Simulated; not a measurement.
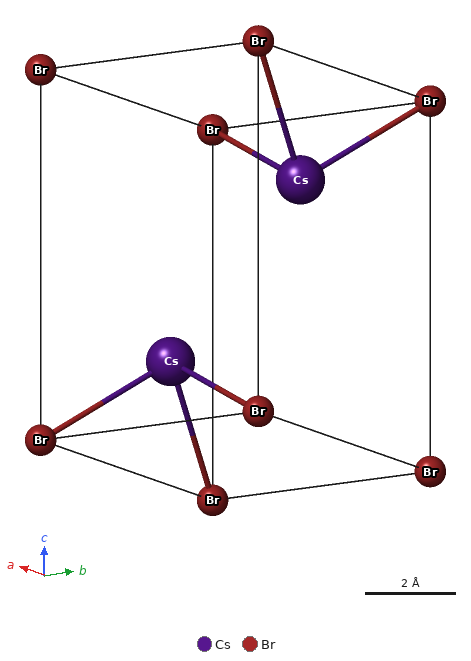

Lattice vibrations of solid Cs2Br (a generated structure), space group P-3m1 (No. 164), at the zone centre. A ball-and-stick model of the cell of the calculation, seen from a free direction.

Theory: DFT PBE+D3(BJ), scalar-relativistic, plane waves, PAW.

Input file:
```yaml
crystal:
  lattice:
    - [5.1272214249, 0.0, 0.0]
    - [-2.5636107125, 4.4403040048, 0.0]
    - [0.0, 0.0, 9.0051693257]
  atoms:
    - { symbol: Cs, position: [0.6666666667, 0.3333333333, 0.2406940521] }
    - { symbol: Cs, position: [0.3333333333, 0.6666666667, 0.7593059479] }
    - { symbol: Br, position: [0.0, 0.0, 0.0] }
basis:
  ecutwfc: 420
kpoints:
  mp_grid: { grid: [12, 12, 6] }
hamiltonian:
  xc: pbe
  dispersion: d3bj
scf:
  occupations: { method: fermi_dirac, width: 0.15 }
output:
  eigenvalues: true
phonons:
  method: dfpt
  eigenvectors: true
  qmesh: [2, 2, 1]
  temperatures: { t_max: 1000, t_step: 100 }
  qpath:
    path:
      - [[0.0, 0.0, 0.0], [0.5, 0.0, 0.0], [0.33333333, 0.33333333, 0.0], [0.0, 0.0, 0.0], [0.0, 0.0, 0.5], [0.5, 0.0, 0.5], [0.33333333, 0.33333333, 0.5], [0.0, 0.0, 0.5]]
      - [[0.5, 0.0, 0.5], [0.5, 0.0, 0.0]]
      - [[0.33333333, 0.33333333, 0.5], [0.33333333, 0.33333333, 0.0]]
    npoints: 8
```

Command:
```bash
dft run input.yaml --threads 1 --pin off --max-ram 3072MiB --backend cpu --events-out ev --progress --plain --runs-dir out
```

The frequencies depend somewhat on the k-mesh and the smearing.

### List the optical modes.

The calculation's cell holds 3 atoms, so there are 6 optical modes, in 4 levels. The optical modes span E_g + A₁g + E_u + A₂u. No level is unstable.

| level | symmetry | frequency (cm⁻¹) | activity |
| --- | --- | --- | --- |
| 1 | E_g | 31 | Raman-active |
| 2 | A₁g | 58 | Raman-active |
| 3 | E_u | 60 | infrared-active |
| 4 | A₂u | 63 | infrared-active |

In this calculation the crystal has no gap, so free carriers would screen its infrared response.

The displacement patterns (one member of each degenerate set):

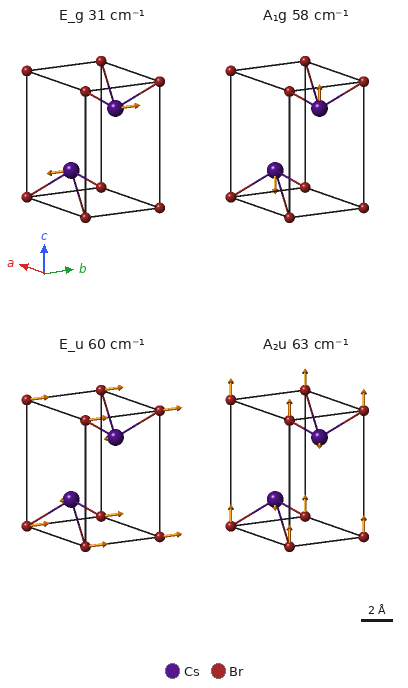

The PBE+D3(BJ) phonon run behind this took 6.7 min on one thread of Intel Xeon 6975P-C (Granite Rapids), with a peak memory of 2.2 GiB. The host was shared with other jobs. The program was a development build.
